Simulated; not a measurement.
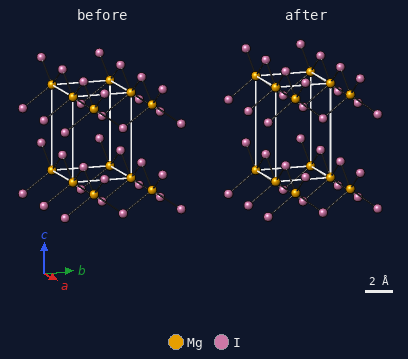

The structure of solid MgI$_{2}$ (a generated structure, set up in P-4m2) before (left) and after (right) a relaxation, at one scale.

The picture is a ball-and-stick view of the cell of the calculation, repeated 2 × 1 × 1 with one cell outlined, seen slightly off an axis.

Computed with DFT PBE, scalar-relativistic, plane waves, PAW.

Input file:
```yaml
crystal:
  lattice:
    - [4.67280993, 0.0, 0.0]
    - [0.0, 4.67280993, 0.0]
    - [0.0, 0.0, 6.60835118]
  atoms:
    - { symbol: Mg, position: [0.0, 0.0, 0.0] }
    - { symbol: I, position: [0.5, 0.0, 0.25] }
    - { symbol: I, position: [0.0, 0.5, 0.75] }
basis:
  ecutwfc: 420
kpoints:
  mp_grid: { grid: [6, 6, 4] }
hamiltonian:
  xc: pbe
scf:
  occupations: { method: gaussian, width: 0.02 }
output:
  forces: true
  stress: true
  eigenvalues: true
  write_density: true
  write_potential: true
  elf: true
  volumetric_format: npy
relax:
  adjacent_minimum: "off"
  f_tol: 0.01
  max_steps: 80
  cell: { stress_tol: 0.05 }
```

Launched with:
```bash
dft run input.yaml --threads 1 --pin off --max-ram 2048MiB --backend cpu --events-out ev --progress --plain --runs-dir out
```

Question: Describe what moved and what it gained.

Answer: The largest moves relative to the cell, 0.14 Å, are those of I2 and I3. I3 goes along +c. Mg stays in place. The drawn cell changes as follows: a = b 4.673 → 4.401 Å (−5.8 %), c 6.608 → 7.289 Å (+10.3 %); the volume changes by −2.1 %. Near-neighbour distances that change, for instance: Mg1–I2 2.862 → 2.769 Å. Among the angles between lasting bonds that change: I2–Mg1–I2 109.5° → 105.2°, Mg1–I3–Mg1 109.5° → 105.2°, I2–Mg1–I3 109.5° → 111.6°. The space group stays P-4m2 (No. 115). The energy falls by 33.6 meV per atom in 6 accepted moves (7 points after the start). Largest force component: 0.34 eV/Å at the start, 0.00079 eV/Å at the end. The pressure goes from −1.55 to 0.02 GPa. The SCF was repeated once at an unchanged geometry on a basis and grid sized afresh for the cell, which shifted the energy by 0.1 meV per atom at most.

The PBE cell relaxation behind this (3 atoms in its input) took 1.7 min (wall time) on one thread of Arm Neoverse V1, with a peak memory of 0.39 GiB. The host was shared, so the time is rough. The program was a development build.
